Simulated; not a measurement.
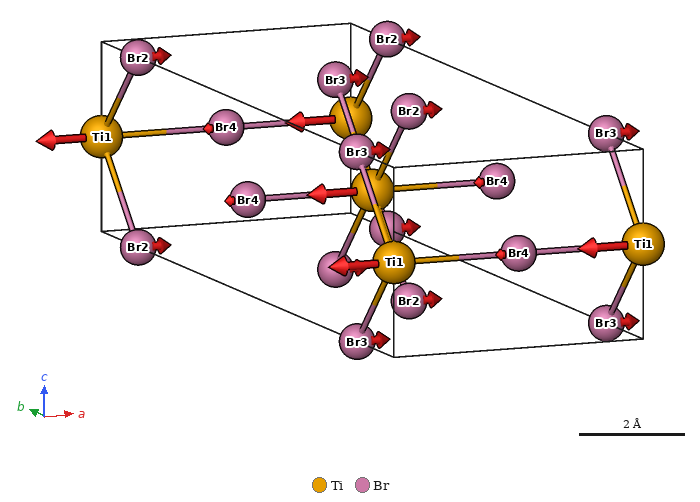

Phonons of crystalline TiBr3 (a generated structure), space group Cmmm (No. 65), at the zone centre. The optical levels lie at 74, 79, 79, 80, 108, 161, 169, 198, 279 cm⁻¹. One mode is drawn. Displacements are drawn as red arrows; their common scale and sign are arbitrary. A ball-and-stick model of the conventional cell (2 times the calculation's cell), seen slightly off an axis. Lengths and directions refer to the drawn axes.

All numbers below come from an electronic-structure code, DFT PBE, scalar-relativistic, plane waves, PAW. (plane-wave cutoff 420 eV; k-point mesh 10 × 10 × 12; occupations gaussian; smearing width 0.2 eV; collinear spin)

The frequencies depend somewhat on the k-mesh and the smearing.

> To which level does it belong?

The level at 80 cm⁻¹. This is the B₃u mode, optical level 4 of 9, counted from below, infrared-active by symmetry. The Ti and Br (2c) sublattices move against the Br (4i) sublattice, along a; the kinetic energy is shared as Ti 62 %, Br 38 %. In this calculation the crystal has no gap, so free carriers would screen its infrared response.

Run time: the PBE phonon run behind this took 33 min on 4 threads of Intel Xeon 6975P-C (Granite Rapids), with a peak memory of 5.2 GiB. The command was `dft run input.yaml --threads 4 --pin off --max-ram 8192MiB --backend cpu --events-out ev --progress --plain --runs-dir out`. The host was shared with other jobs. The program was a development build.
